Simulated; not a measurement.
Single-point calculation, with input and output: BaZrO3 (part 2 of 2)

Continued. System: BaZrO3 (Pm-3m, 5 atoms in the cell). Method: DFT, PBE, plane waves, PAW, spin-orbit coupling; cutoff 420 eV, 6×6×6 k-mesh, Gaussian smearing of 0.05 eV. The structure was built on a prototype by a generator; it need not be a known phase.

Geometry of the input (Å; fractional positions):
```
4.2272  0.0000  0.0000
0.0000  4.2272  0.0000
0.0000  0.0000  4.2272
Ba 0.0000  0.0000  0.0000
Zr 0.5000  0.5000  0.5000
O  0.0000  0.5000  0.5000
O  0.5000  0.5000  0.0000
O  0.5000  0.0000  0.5000
```

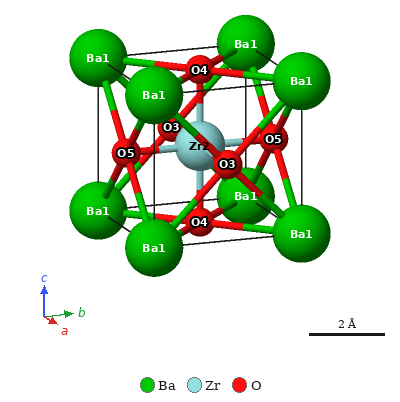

**Figure 1.** The input geometry (ball-and-stick view of the cell of the calculation, seen slightly off an axis; atoms are numbered from 1 in the order of the input).

### File rho_z.tsv
```
# z_ang	rho[e/angstrom^3]	m_x[e/angstrom^3]	m_y[e/angstrom^3]	m_z[e/angstrom^3]	m_norm[e/angstrom^3]
# format = dft-planar-average/11
# lattice	4.227174888	0.000000000	0.000000000
# lattice	0.000000000	4.227174888	0.000000000
# lattice	0.000000000	0.000000000	4.227174888
# sites	5
# site	56	0.000000000	0.000000000	0.000000000
# site	40	2.113587444	2.113587444	2.113587444
# site	8	0.000000000	2.113587444	2.113587444
# site	8	2.113587444	2.113587444	0.000000000
# site	8	2.113587444	0.000000000	2.113587444
0.000000	6.660691e-1	0.000000e0	0.000000e0	0.000000e0	0.000000e0
0.105679	6.522228e-1	0.000000e0	0.000000e0	0.000000e0	0.000000e0
0.211359	6.121151e-1	0.000000e0	0.000000e0	0.000000e0	0.000000e0
0.317038	5.510789e-1	0.000000e0	0.000000e0	0.000000e0	0.000000e0
0.422717	4.788388e-1	0.000000e0	0.000000e0	0.000000e0	0.000000e0
0.528397	4.057288e-1	0.000000e0	0.000000e0	0.000000e0	0.000000e0
0.634076	3.383969e-1	0.000000e0	0.000000e0	0.000000e0	0.000000e0
0.739756	2.792862e-1	0.000000e0	0.000000e0	0.000000e0	0.000000e0
0.845435	2.306717e-1	0.000000e0	0.000000e0	0.000000e0	0.000000e0
0.951114	1.967304e-1	0.000000e0	0.000000e0	0.000000e0	0.000000e0
1.056794	1.817024e-1	0.000000e0	0.000000e0	0.000000e0	0.000000e0
1.162473	1.901652e-1	0.000000e0	0.000000e0	0.000000e0	0.000000e0
1.268152	2.278799e-1	0.000000e0	0.000000e0	0.000000e0	0.000000e0
1.373832	3.008935e-1	0.000000e0	0.000000e0	0.000000e0	0.000000e0
1.479511	4.136821e-1	0.000000e0	0.000000e0	0.000000e0	0.000000e0
1.585191	5.676254e-1	0.000000e0	0.000000e0	0.000000e0	0.000000e0
1.690870	7.528415e-1	0.000000e0	0.000000e0	0.000000e0	0.000000e0
1.796549	9.429067e-1	0.000000e0	0.000000e0	0.000000e0	0.000000e0
1.902229	1.103906e0	0.000000e0	0.000000e0	0.000000e0	0.000000e0
2.007908	1.208891e0	0.000000e0	0.000000e0	0.000000e0	0.000000e0
2.113587	1.244920e0	0.000000e0	0.000000e0	0.000000e0	0.000000e0
2.219267	1.208891e0	0.000000e0	0.000000e0	0.000000e0	0.000000e0
2.324946	1.103906e0	0.000000e0	0.000000e0	0.000000e0	0.000000e0
2.430626	9.429067e-1	0.000000e0	0.000000e0	0.000000e0	0.000000e0
2.536305	7.528415e-1	0.000000e0	0.000000e0	0.000000e0	0.000000e0
2.641984	5.676254e-1	0.000000e0	0.000000e0	0.000000e0	0.000000e0
2.747664	4.136821e-1	0.000000e0	0.000000e0	0.000000e0	0.000000e0
2.853343	3.008935e-1	0.000000e0	0.000000e0	0.000000e0	0.000000e0
2.959022	2.278799e-1	0.000000e0	0.000000e0	0.000000e0	0.000000e0
3.064702	1.901652e-1	0.000000e0	0.000000e0	0.000000e0	0.000000e0
3.170381	1.817024e-1	0.000000e0	0.000000e0	0.000000e0	0.000000e0
3.276061	1.967304e-1	0.000000e0	0.000000e0	0.000000e0	0.000000e0
3.381740	2.306717e-1	0.000000e0	0.000000e0	0.000000e0	0.000000e0
3.487419	2.792862e-1	0.000000e0	0.000000e0	0.000000e0	0.000000e0
3.593099	3.383969e-1	0.000000e0	0.000000e0	0.000000e0	0.000000e0
3.698778	4.057288e-1	0.000000e0	0.000000e0	0.000000e0	0.000000e0
3.804457	4.788388e-1	0.000000e0	0.000000e0	0.000000e0	0.000000e0
3.910137	5.510789e-1	0.000000e0	0.000000e0	0.000000e0	0.000000e0
4.015816	6.121151e-1	0.000000e0	0.000000e0	0.000000e0	0.000000e0
4.121496	6.522228e-1	0.000000e0	0.000000e0	0.000000e0	0.000000e0
```

### File v_z.tsv
```
# z_ang	v_es[eV]	v_tot[eV]	b_x[eV]	b_y[eV]	b_z[eV]
# format = dft-planar-average/11
# xc	pbe
# density_cutoff_ev	3360
# datasets	Ba=:simpson_from_first_knot:soft	Zr=:simpson_from_first_knot:soft	O=:simpson_from_first_knot:soft
# lattice	4.227174888	0.000000000	0.000000000
# lattice	0.000000000	4.227174888	0.000000000
# lattice	0.000000000	0.000000000	4.227174888
# sites	5
# site	56	0.000000000	0.000000000	0.000000000
# site	40	2.113587444	2.113587444	2.113587444
# site	8	0.000000000	2.113587444	2.113587444
# site	8	2.113587444	2.113587444	0.000000000
# site	8	2.113587444	0.000000000	2.113587444
0.000000	1.352965e0	-1.054902e1	0.000000e0	0.000000e0	0.000000e0
0.105679	1.566422e0	-1.026680e1	0.000000e0	0.000000e0	0.000000e0
0.211359	2.183452e0	-9.432868e0	0.000000e0	0.000000e0	0.000000e0
0.317038	3.124898e0	-8.155502e0	0.000000e0	0.000000e0	0.000000e0
0.422717	4.299036e0	-6.532106e0	0.000000e0	0.000000e0	0.000000e0
0.528397	5.639179e0	-4.673934e0	0.000000e0	0.000000e0	0.000000e0
0.634076	7.011602e0	-2.746722e0	0.000000e0	0.000000e0	0.000000e0
0.739756	8.153435e0	-1.103401e0	0.000000e0	0.000000e0	0.000000e0
0.845435	8.993386e0	1.534066e-1	0.000000e0	0.000000e0	0.000000e0
0.951114	9.640314e0	1.031074e0	0.000000e0	0.000000e0	0.000000e0
1.056794	1.001727e1	1.508642e0	0.000000e0	0.000000e0	0.000000e0
1.162473	1.002754e1	1.495522e0	0.000000e0	0.000000e0	0.000000e0
1.268152	9.635502e0	7.192551e-1	0.000000e0	0.000000e0	0.000000e0
1.373832	8.794562e0	-7.704186e-1	0.000000e0	0.000000e0	0.000000e0
1.479511	7.182452e0	-3.189242e0	0.000000e0	0.000000e0	0.000000e0
1.585191	4.927319e0	-6.313398e0	0.000000e0	0.000000e0	0.000000e0
1.690870	2.593026e0	-9.464838e0	0.000000e0	0.000000e0	0.000000e0
1.796549	4.895645e-1	-1.225423e1	0.000000e0	0.000000e0	0.000000e0
1.902229	-1.223448e0	-1.448269e1	0.000000e0	0.000000e0	0.000000e0
2.007908	-2.356016e0	-1.593220e1	0.000000e0	0.000000e0	0.000000e0
2.113587	-2.748581e0	-1.642873e1	0.000000e0	0.000000e0	0.000000e0
2.219267	-2.356016e0	-1.593220e1	0.000000e0	0.000000e0	0.000000e0
2.324946	-1.223448e0	-1.448269e1	0.000000e0	0.000000e0	0.000000e0
2.430626	4.895645e-1	-1.225423e1	0.000000e0	0.000000e0	0.000000e0
2.536305	2.593026e0	-9.464838e0	0.000000e0	0.000000e0	0.000000e0
2.641984	4.927319e0	-6.313398e0	0.000000e0	0.000000e0	0.000000e0
2.747664	7.182452e0	-3.189242e0	0.000000e0	0.000000e0	0.000000e0
2.853343	8.794562e0	-7.704186e-1	0.000000e0	0.000000e0	0.000000e0
2.959022	9.635502e0	7.192551e-1	0.000000e0	0.000000e0	0.000000e0
3.064702	1.002754e1	1.495522e0	0.000000e0	0.000000e0	0.000000e0
3.170381	1.001727e1	1.508642e0	0.000000e0	0.000000e0	0.000000e0
3.276061	9.640314e0	1.031074e0	0.000000e0	0.000000e0	0.000000e0
3.381740	8.993386e0	1.534066e-1	0.000000e0	0.000000e0	0.000000e0
3.487419	8.153435e0	-1.103401e0	0.000000e0	0.000000e0	0.000000e0
3.593099	7.011602e0	-2.746722e0	0.000000e0	0.000000e0	0.000000e0
3.698778	5.639179e0	-4.673934e0	0.000000e0	0.000000e0	0.000000e0
3.804457	4.299036e0	-6.532106e0	0.000000e0	0.000000e0	0.000000e0
3.910137	3.124898e0	-8.155502e0	0.000000e0	0.000000e0	0.000000e0
4.015816	2.183452e0	-9.432868e0	0.000000e0	0.000000e0	0.000000e0
4.121496	1.566422e0	-1.026680e1	0.000000e0	0.000000e0	0.000000e0
```

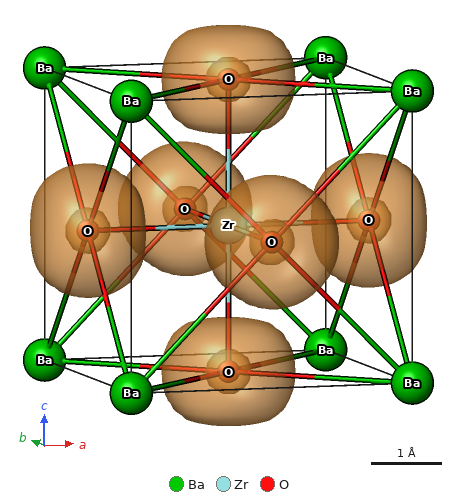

**Figure 2.** Isosurface of the ELF at 0.65 (orange), seen slightly off an axis. Only the valence region is drawn (cores and ρ < 0.01 e/Å³ removed). Sticks mark near contacts. The outline is the cell set on symmetry axes. Values along some short contacts: Zr–O (2.11 Å): the ELF peaks at about 0.85 in the valence shell of O, 0.6 Å from its nucleus, and drops to about 0.20 between the two atoms. The plotted fields are those of the smooth pseudo-waves, so they aren't physical inside the PAW spheres.

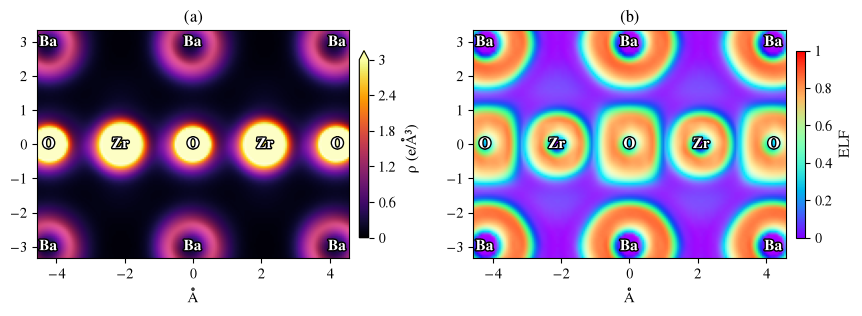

**Figure 3.** (a) valence pseudo-density; (b) electron localisation function on the (11̄0) plane of the conventional cell. Atoms in the plane: Ba, Zr and O. Zr–O (2.11 Å): ρ at the midpoint is about 0.65 e/Å³; the ELF peaks at about 0.85 in the valence shell of O, 0.6 Å from its nucleus, and drops to about 0.20 between the two atoms. Away from the nuclei the density in this plane falls to 0.03 e/Å³ at its lowest. The strong features right at Ba and Zr lie inside the PAW spheres (semicore, d or f shells) and say nothing about bonding.

### Results in brief

```csv
quantity,value
outcome,converged
space group (tolerance 0.01 Å),Pm-3m (221)
electrons treated,40
free energy,−11850.3134 eV
Fermi energy,11.078 eV
gap on the k-point mesh,3.15 eV
net moment of the cell,0.00 μB
integrated absolute moment,0.00 μB
pressure,0.00 GPa
largest force (length of the vector),under 0.001 eV/Å
wall time,12 s (CPU time 44 s)
peak memory,0.84 GiB
```

### Remarks

Settings noted for this run: basis.ecutrho_ratio = 8.

Hardware: 4 threads of Arm Neoverse N1. The host was shared, and the program was a development build.
